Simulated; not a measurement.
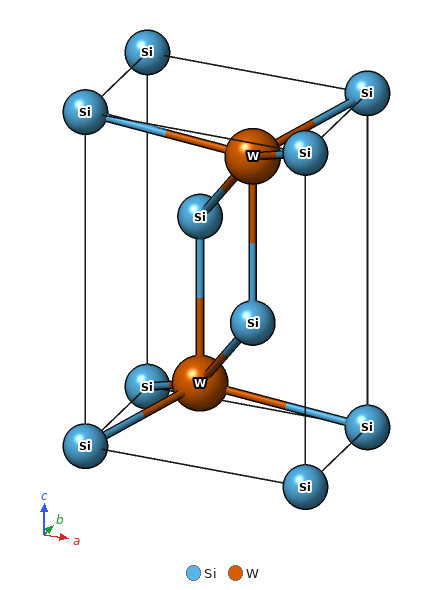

Structure drawing (ball-and-stick), viewed slightly off an axis. The conventional unit cell is outlined; an atom on or near a face, edge or corner is repeated at each equivalent position. Cell: a = 4.36 Å, b = 4.36 Å, c = 5.02 Å, α = 90.00°, β = 90.00°, γ = 120.00°.

The structure was taken from a structure type filled with these elements by a generator (whether the compound takes this form wasn't checked). Earlier steps of the study may have refined or changed the cell and positions. It was the input of a calculation with the program.

Characterise what is shown.

The structure is one of Si3W2. Its lattice is primitive hexagonal, its space group P-3m1 (No. 164). It has 5 atoms to the cell (3 Si, 2 W). W is coordinated by eight Si and three W (about 2.5 to 2.9 Å to Si, 2.8 Å to W). Si takes two kinds of site: 1a with six W at about 2.6 Å; 2d with five W at about 2.5 to 2.9 Å. The bonds build a three-dimensional framework.

Computational set-up: unnamed code, DFT PBE, scalar-relativistic, plane waves, PAW, a kinetic-energy cutoff of 420 eV, 12×12×8 k-points, Gaussian smearing of 0.1 eV, no spin polarisation.

What is the electronic character?

No gap: in this calculation bands cross the Fermi level.

Predict the Bader charges.

Si -0.19 to -0.11 e; W +0.20 e.

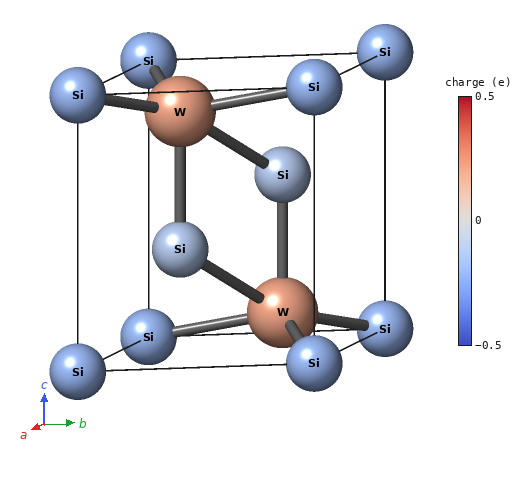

The atoms coloured by those charges. The run's cell of 5 atoms is drawn.

Is this the optimised geometry for these settings?

Yes. All forces vanish to within 0.01 eV/Å. The pressure is 0.0 GPa, close to zero.

Run time: the PBE single point behind this (5 atoms in its input) needed 92 s (wall time) on one thread of Arm Neoverse V2, with a peak memory of 0.62 GiB. Launch command: `dft run input.yaml --threads 1 --pin off --max-ram 2560MiB --backend cpu --events-out ev --progress --plain --runs-dir out`. The host was shared with other jobs. The program was a development build.
